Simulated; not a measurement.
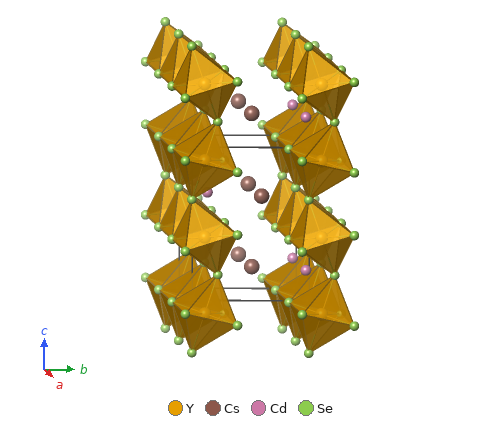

Polyhedra are drawn about Y (bonds: Se–Y below 3.3 Å); other atoms are plain spheres.

CsYCdSe3: coordinates from a relaxation with the program, DFT, PAW plane waves, r2scan; the starting structure was generated, so it need not be a known form of this composition.

Sharing among the drawn polyhedra:

```json
{"site": "Y", "polyhedron": "YSe6 octahedron", "corner-sharing neighbours": "2", "edge-sharing": "2", "face-sharing": "0", "bond (Å)": "2.91–2.95"}
```

They form layers of corner- and edge-sharing octahedra parallel to (010). Their corner atoms also have Cd and Cs as close neighbours (those links are not drawn).

The run behind this (12 atoms in its input) took 22 min of wall time on 2 threads of Arm Neoverse N1, with a peak memory of 1.8 GiB. The host was shared with other jobs. The program was a development build.
